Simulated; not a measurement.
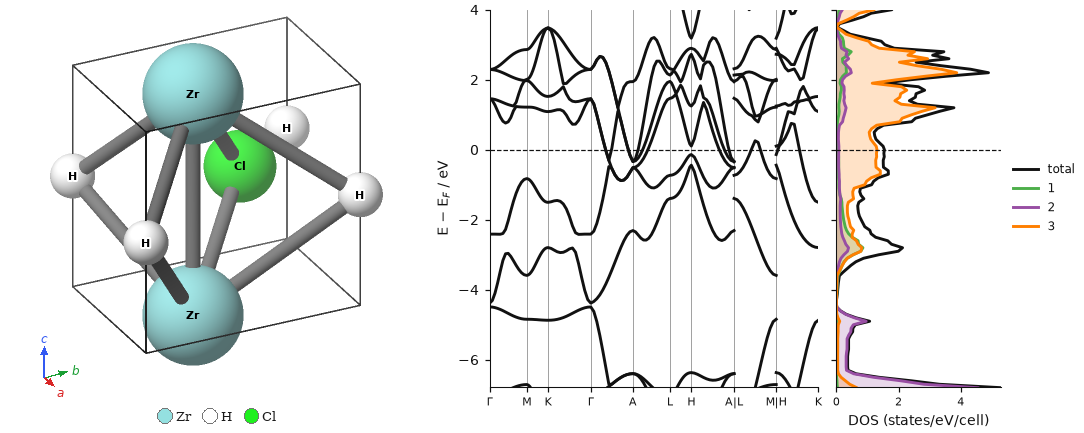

Band structure and density of states, beside the structure. Energies are counted from the Fermi level. The partial curves are projected on Löwdin-orthogonalised atomic shells.

Calculation on ZrHCl, space group P-6m2 (No. 187), 3 atoms in the cell.

Level of theory: DFT PBE, scalar-relativistic, plane waves, PAW, no spin polarisation, 12×12×16 k mesh, 420 eV cutoff, Gaussian smearing of 0.1 eV.

The numbered curves are projections. Which is which? The candidates: Cl, H, Zr.

1 is H; 2 is Cl; 3 is Zr.

Does this material conduct, going by its bands?

A metal: 4 bands cross the Fermi level along this path.

The structure is an invented one, so it need not be a known or stable phase.

Timing: the PBE single point behind this (3 atoms in its input) needed 30 s of wall time on one thread of Intel Xeon Platinum 8488C (Sapphire Rapids), with a peak memory of 0.49 GiB. The host was shared, so the time is rough. The program was a development build.
